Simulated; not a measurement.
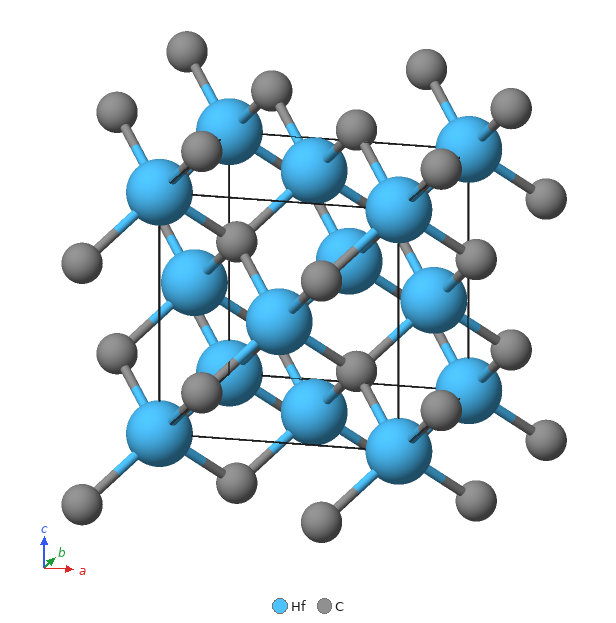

The figure gives a ball-and-stick picture of the atoms, viewed slightly off an axis. One conventional unit cell is framed, with atoms on its boundary repeated. Atoms of adjacent cells appear where they bond to atoms in the box.

HfC, zinc blende (sphalerite type), space group F-43m (No. 216), a = 5.044 Å, b = 5.044 Å, c = 5.044 Å, α = 90.00°, β = 90.00°, γ = 90.00°. The structure was taken from a structure type filled with these elements by a generator (whether the compound takes this form wasn't checked). Earlier steps of the study may have refined or changed the cell and positions. It was the input of a calculation with the program.

This one geometry was computed with an electronic-structure code (DFT, plane waves, PAW) at six levels of theory: PBEsol, PBE with spin-orbit coupling, HSE06, LDA, PBE and r2SCAN.

Q: Which level gives the highest pressure at this volume, and what does that say about its equilibrium volume?

A: Highest: PBE (0.0 GPa), which points to the largest equilibrium volume. Lowest, with the smallest volume: LDA (-8.3 GPa). Levels within 0.5 GPa of each other can't be told apart.

Q: How does the band gap change with the level of theory?

A: PBE with spin-orbit coupling: a gap of 0.19 eV on the k-mesh; LDA: a gap of 0.22 eV on the k-mesh; PBEsol: a gap of 0.22 eV on the k-mesh; PBE: a gap of 0.29 eV on the k-mesh; r2SCAN: a gap of 0.58 eV on the k-mesh; HSE06: a gap of 0.99 eV on the k-mesh.

Q: Collect the results in a table.

A:
| level | cutoff (eV) | k-mesh of the run's cell | gap (eV) | pressure (GPa) |
| --- | --- | --- | --- | --- |
| PBEsol | 420 | 12×12×12 | 0.22 | -4.5 |
| PBE with spin-orbit coupling | 420 | 12×12×12 | 0.19 | -0.7 |
| HSE06 | 420 | 8×8×8 | 0.99 | -1.1 |
| LDA | 420 | 12×12×12 | 0.22 | -8.3 |
| PBE | 420 | 12×12×12 | 0.29 | 0.0 |
| r2SCAN | 500 | 12×12×12 | 0.58 | -1.7 |

Gaps are taken on the k-mesh, the band path or extra points of each run.

Wall time of the runs with 2 atoms in the input: PBE single point, 3.2 s; LDA single point, 4.2 s; PBEsol single point, 4.2 s; r2SCAN single point, 12 s; PBE single point with spin-orbit coupling, 24 s; HSE06 single point, 1.7 min. They ran on 2 threads of Arm Neoverse N1. Launch command: `dft run input.yaml --threads 2 --pin off --max-ram 2662MiB --backend cpu --events-out ev --progress --plain --runs-dir out`. Each time covers all that its run computed. The hosts were shared, so the times are rough. The program was a development build.
